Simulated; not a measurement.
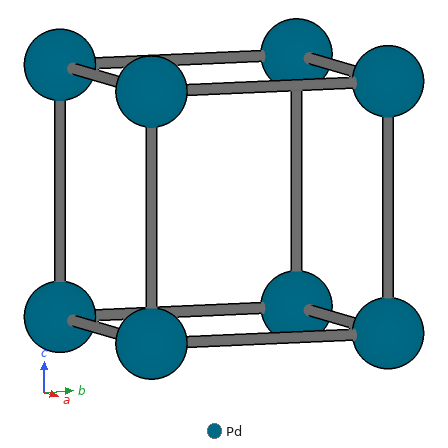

System: Pd, space group Pm-3m (No. 221). The picture shows the conventional cell.

The given structure:
```
CELL_PARAMETERS angstrom
2.66971 0.00000 0.00000
0.00000 2.66971 0.00000
0.00000 0.00000 2.66971
ATOMIC_POSITIONS crystal
Pd 0.00000 0.00000 0.00000
```

How it was computed, with an electronic-structure code: plane-wave DFT, scalar-relativistic PAW made under PBE with cores redone for the functional, no dispersion; the given relaxed cell is scaled uniformly, energy at zero smearing counts from the unscaled cell, pressure at the given Fermi-Dirac smearing is positive in compression. Level: BLYP, no spin polarisation.

wave cutoff 420 eV; smearing width 0.1 eV; k mesh 13×13×13.

V(given) is 19.03 Å³/atom.

Describe the result: the energy change per atom against V/V(given). The V/V(given) takes the values 0.88, 0.92, 0.96, 1.00, 1.04, 1.08, 1.12.

A third-order Birch–Murnaghan fit gives V0 = 18.97 Å³/atom, B0 = 99.9 GPa and B′ = 5.6. The energy change per atom is 107 meV at V/V(given) 0.88 and 70 meV at 1.12; the lowest computed point is at V/V(given) 1.00 (0 meV), and no other minimum shows.

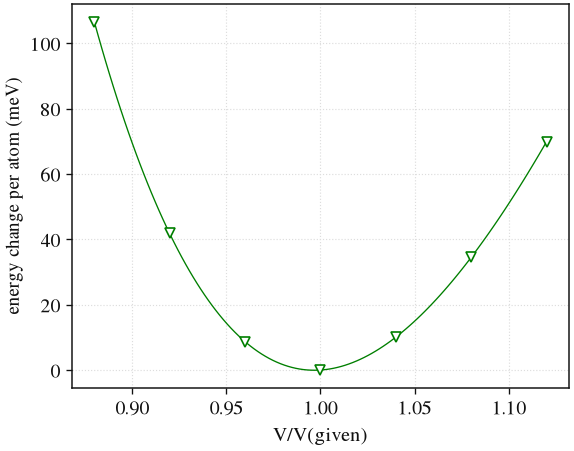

Run times: 7 timed runs behind this (BLYP equation of state) took 0.84 to 1.6 s of wall time each (median 0.96 s), on 2 threads of Intel Xeon Platinum 8259CL (Skylake/Cascade Lake). The hosts were shared, and the program was a development build.
